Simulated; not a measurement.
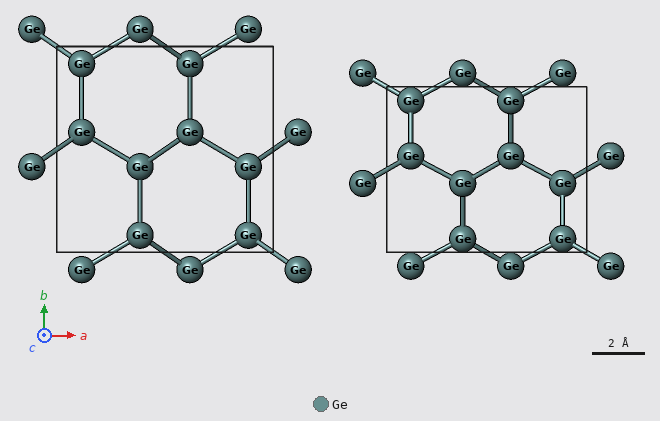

Two geometries of a crystal of Ge (a generated structure, set up in Pnna) (coarse preliminary run), drawn at one scale. One is the start of a relaxation, the other its converged end. Style: ball-and-stick. Shown: the cell of the calculation, along the c axis.

Computed with an electronic-structure code, DFT PBE, scalar-relativistic, plane waves, PAW. (plane-wave cutoff 420 eV; k-point mesh 2 × 4 × 6; occupations gaussian; smearing width 0.1 eV; no spin polarisation; cell and atoms relaxed; force threshold 0.04 eV/Å; at most 70 steps)

Which of the two is the end point?

The left one is the relaxed one. The largest moves relative to the cell, 0.35 Å, are those of Ge atoms. Cell: a 7.807 → 8.455 Å (+8.3 %), b 6.462 → 8.041 Å (+24.4 %), c 3.268 → 2.763 Å (−15.5 %). Volume +13.9 %. Near-neighbour distances that change, for instance: Ge–Ge 3.266 → 2.740 Å, Ge–Ge 3.268 → 2.763 Å, Ge–Ge 2.311 → 2.740 Å, Ge–Ge 2.305 → 2.675 Å. Among the angles between lasting bonds that change: Ge–Ge–Ge 119.9° → 111.3°, Ge–Ge–Ge 124.1° → 119.4°, Ge–Ge–Ge 116.0° → 120.5°. The space group (tolerance 0.01 Å) goes from Pnna (No. 52) to Cmcm (No. 63). The energy falls by 3.070 eV per cell of the calculation in 13 accepted moves (16 points after the start). The largest force component goes from 0.31 to 0.0095 eV/Å. The pressure goes from 13.54 to 0.10 GPa. The line search rejected the trial step at point 10 of the run, counted from 0. At 2 points the geometry stayed and the basis and grid were re-selected for the new cell (energy shift of 0.123 eV per cell of the calculation at most each time).

Limits of the set-up: the k-point mesh may be coarse for a cell with partly filled bands.

The PBE cell relaxation behind this (8 atoms in its input) took 6.1 min (wall time) on one thread of Arm Neoverse V1, with a peak memory of 0.55 GiB. Command: `dft run input.yaml --threads 1 --pin off --max-ram 2560MiB --backend cpu --events-out ev --progress --plain --runs-dir out`. The host was shared, so the time is rough. The program was a development build.
